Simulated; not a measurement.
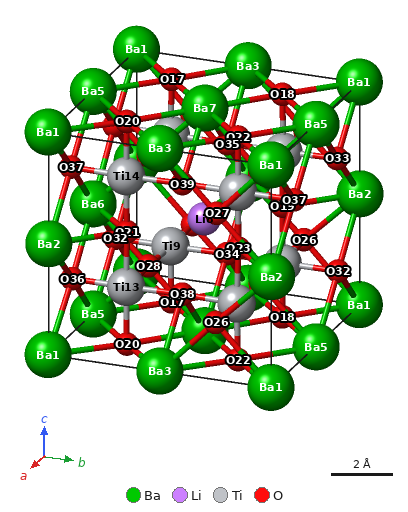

A defect cell of composition Ba7LiTi8O23 (cell charge −1), before the relaxation. A ball-and-stick model of the cell of the calculation (origin shifted), seen from a free direction.

These are results of DFT, PBEsol, PAW, plane waves, not measurements.

The input:
```yaml
crystal:
  lattice:
    - [7.940420, 0.000000, 0.000000]
    - [0.000000, 7.940420, 0.000000]
    - [0.000000, 0.000000, 7.940420]
  atoms:
    - { symbol: Ba, position: [0.999477, 0.997188, 0.003426] }
    - { symbol: Ba, position: [0.000728, 0.000635, 0.502405] }
    - { symbol: Ba, position: [0.000734, 0.498894, 0.003956] }
    - { symbol: Ba, position: [0.003897, 0.503132, 0.497464] }
    - { symbol: Ba, position: [0.495038, 0.999658, 0.998427] }
    - { symbol: Ba, position: [0.505677, 0.003427, 0.498061] }
    - { symbol: Ba, position: [0.502668, 0.503795, 0.000847] }
    - { symbol: Li, position: [0.496249, 0.497767, 0.500109] }
    - { symbol: Ti, position: [0.248463, 0.248982, 0.248106] }
    - { symbol: Ti, position: [0.247971, 0.249961, 0.748538] }
    - { symbol: Ti, position: [0.253723, 0.753612, 0.248209] }
    - { symbol: Ti, position: [0.249413, 0.754995, 0.747677] }
    - { symbol: Ti, position: [0.747158, 0.247294, 0.251295] }
    - { symbol: Ti, position: [0.749151, 0.247937, 0.749152] }
    - { symbol: Ti, position: [0.753198, 0.745314, 0.252169] }
    - { symbol: Ti, position: [0.749596, 0.749988, 0.752987] }
    - { symbol: O, position: [0.251993, 0.254455, 0.000262] }
    - { symbol: O, position: [0.247506, 0.750269, 0.004180] }
    - { symbol: O, position: [0.247818, 0.750078, 0.502041] }
    - { symbol: O, position: [0.752856, 0.252419, 0.996775] }
    - { symbol: O, position: [0.748116, 0.251421, 0.499533] }
    - { symbol: O, position: [0.751190, 0.750521, 0.999634] }
    - { symbol: O, position: [0.749620, 0.752062, 0.500094] }
    - { symbol: O, position: [0.003306, 0.250131, 0.254403] }
    - { symbol: O, position: [0.001308, 0.246544, 0.750489] }
    - { symbol: O, position: [0.997113, 0.747379, 0.257734] }
    - { symbol: O, position: [0.997444, 0.752322, 0.748981] }
    - { symbol: O, position: [0.498585, 0.248116, 0.252853] }
    - { symbol: O, position: [0.502364, 0.249514, 0.749750] }
    - { symbol: O, position: [0.498582, 0.750748, 0.248602] }
    - { symbol: O, position: [0.502656, 0.749557, 0.748422] }
    - { symbol: O, position: [0.251506, 0.001630, 0.248590] }
    - { symbol: O, position: [0.245426, 0.994853, 0.751214] }
    - { symbol: O, position: [0.247919, 0.501332, 0.251772] }
    - { symbol: O, position: [0.251428, 0.504173, 0.747991] }
    - { symbol: O, position: [0.748065, 0.005722, 0.252455] }
    - { symbol: O, position: [0.746973, 0.999842, 0.752433] }
    - { symbol: O, position: [0.749819, 0.499890, 0.256293] }
    - { symbol: O, position: [0.752452, 0.501613, 0.754118] }
  symmetry: { detect: false }
kpoints:
  mp_grid: { grid: [1, 1, 1], shift: [0.25, 0.25, 0.25] }
hamiltonian:
  xc: pbesol
total_charge: -1
scf:
  occupations: { method: fermi_dirac, width: 0.01 }
relax:
  f_tol: 0.03
  max_steps: 80
  escape_saddle: false
  adjacent_minimum: "off"
output:
  forces: true
  eigenvalues: true
  populations: true
  charged_corrections: { epsilon: 300 }
```

Command:
```bash
dft run in.yaml --threads 7 --pin off --max-ram 13300MiB --runs-dir r --events-out ev --progress --plain
```

### Where does the relaxation end?

After 14 geometry steps the energy has fallen by 1.075 eV per cell of the calculation. Largest force component: 1.5 eV/Å at the start, 0.024 eV/Å at the end. The largest move is that of Li8, 0.98 Å along +b. By element the largest moves are Li 0.98 Å, Ti 0.18 Å, O 0.12 Å, Ba 0.08 Å. The cell stays as it was. Among the contacts that change: Ba6–Li8 4.016 → 3.065 Å, Li8–O31 2.808 → 2.108 Å, Li8–O23 2.850 → 2.177 Å, Li8–O19 2.812 → 2.156 Å. New near contacts form: Li8–O19 (2.81 → 2.16 Å), Li8–O23 (2.85 → 2.18 Å), Li8–O30 (2.83 → 2.22 Å), Li8–O31 (2.81 → 2.11 Å). Among the angles between lasting bonds that change: O29–Ti10–O35 89.3° → 98.6°, O32–Ti9–O34 178.9° → 169.6°, O17–Ti10–O35 89.1° → 97.7°. Cost: 50 s on 7 threads of Arm Neoverse-V2, peak memory 1.1 GiB.

Step by step:

```tsv
step	E − E(0), meV/atom	largest force component, eV/Å
0	0.00	1.4834
1	-3.59	1.0199
2	-14.79	0.5779
3	-20.42	0.4129
4	-22.44	0.2884
5	-23.75	0.1863
6	-24.64	0.1709
7	-25.96	0.1634
8	-26.49	0.2158
9	-26.78	0.2313
10	-27.25	0.1171
11	-27.40	0.1078
12	-27.48	0.1043
13	-27.55	0.0234
14	-27.55	0.0239
```

The structure at the end:

```
CELL_PARAMETERS angstrom
7.94042 0.00000 0.00000
0.00000 7.94042 0.00000
0.00000 0.00000 7.94042
ATOMIC_POSITIONS crystal
Ba 0.99731 0.99772 0.00056
Ba 0.99765 0.99578 0.50050
Ba 0.99697 0.50137 0.00130
Ba 0.99628 0.50051 0.50065
Ba 0.50371 0.99687 0.00180
Ba 0.50228 0.00653 0.50162
Ba 0.50279 0.50056 0.00205
Li 0.49867 0.62054 0.50702
Ti 0.24286 0.24314 0.23501
Ti 0.26227 0.26279 0.75975
Ti 0.24915 0.73578 0.25504
Ti 0.25730 0.75669 0.74991
Ti 0.73530 0.25781 0.25903
Ti 0.75699 0.25990 0.75018
Ti 0.74479 0.75009 0.25649
Ti 0.75328 0.75266 0.75288
O 0.24804 0.23941 0.99986
O 0.25212 0.74853 0.99923
O 0.25555 0.74114 0.50069
O 0.75149 0.24624 0.99805
O 0.75285 0.24211 0.49817
O 0.74642 0.74564 0.99837
O 0.74360 0.74357 0.49863
O 0.00908 0.24909 0.25892
O 0.99855 0.24503 0.74463
O 0.00176 0.74727 0.25193
O 0.99600 0.74629 0.74860
O 0.50095 0.24595 0.24993
O 0.49462 0.24478 0.74958
O 0.50133 0.74433 0.25565
O 0.49793 0.74042 0.74383
O 0.25256 0.00395 0.26050
O 0.25045 0.99357 0.74450
O 0.24942 0.49640 0.25075
O 0.24519 0.49149 0.74987
O 0.74960 0.99277 0.24941
O 0.74655 0.99059 0.74892
O 0.75336 0.49570 0.24594
O 0.75219 0.49416 0.75170
```

After the run, drawn alike:

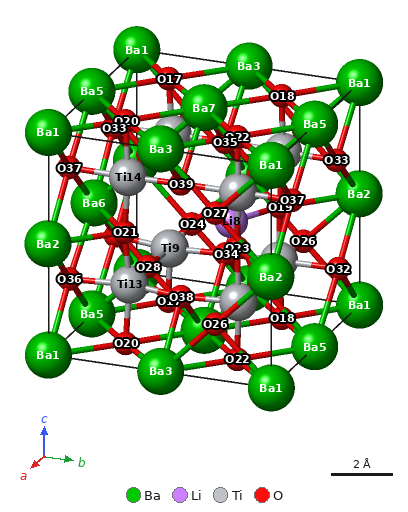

Limits of the set-up: the periodic images lie only 7.9 Å apart, so the values are limited by the cell's size; the cell is charged, on a uniform background, and energies carry no finite-size correction.
